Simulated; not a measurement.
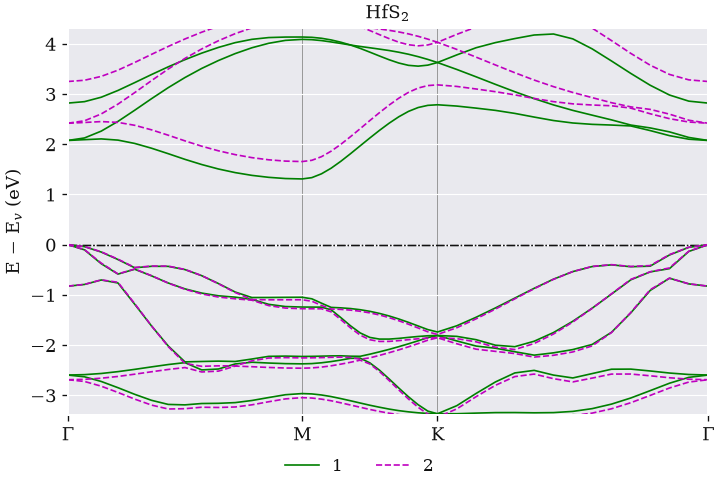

Band structures of HfS₂ (sheet), 3 atoms in the cell, by two methods on the same cell. Each is counted from its own valence-band top.

### Which curve is which? The methods: r2SCAN, PBE.

1 is PBE; 2 is r2SCAN. PBE gives a gap of 1.31 eV along the path and r2SCAN gives a gap of 1.65 eV along the path.

Settings. PBE: DFT PBE, scalar-relativistic, plane waves, PAW, no spin polarisation, 12×12×1 k mesh, 420 eV cutoff. r2SCAN: DFT r2SCAN, scalar-relativistic, plane waves, PAW, no spin polarisation, 12×12×1 k mesh, 500 eV cutoff.

The structure is an invented one, so it need not be a known or stable phase. Spin-orbit coupling is left out, which matters for Hf.

Wall-clock times with 3 atoms in the input: PBE single point, 51 s; r2SCAN single point, 90 s. They ran on one thread of Arm Neoverse V2. This isn't a like-for-like benchmark. The hosts were shared with other jobs. The program was a development build.
